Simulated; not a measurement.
Structure data:

```
Mo Te
1.0
     4.78060    0.07317    0.38140
     0.96105    6.05065   -0.56629
     0.19556   -0.28053    5.88565
Mo Te
2 4
Direct
  0.00000 0.00000 0.00000
  0.49794 0.72240 0.64406
  0.44016 0.07828 0.32871
  0.51898 0.37303 0.97126
  0.96485 0.58407 0.23456
  0.05220 0.41113 0.68073
```

Say what kind of structure these coordinates give.

Answer. Composition: Te₂Mo. Its symmetry is the lowest possible, P1. The atoms show no order inside the cell. The cell has 6 atoms, namely 4 Te, 2 Mo.

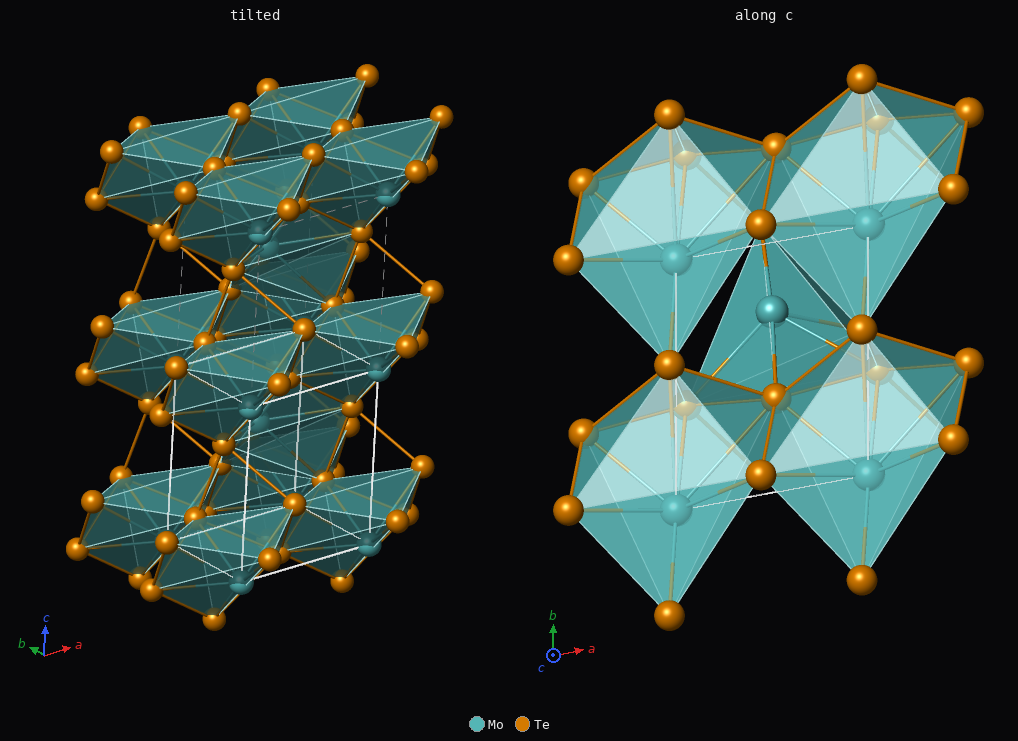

The crystal in a polyhedral representation, seen slightly off an axis and along the c axis. Shown are 1×1×2 repeats of the simulation cell, one of them outlined in solid lines. Some neighbours outside the box are added.

Shown is a made-up disordered cell, as it stood before any relaxation. It was run through an electronic-structure code as a DFT input.

At this level of theory the cell isn't at rest (force components up to 2.5 eV/Å), so its distances can differ from those at equilibrium, the more so the softer the solid.

Timing: the run behind this (6 atoms in its input) took 50 s of wall time on 2 threads (processor not recorded). The program was a development build.
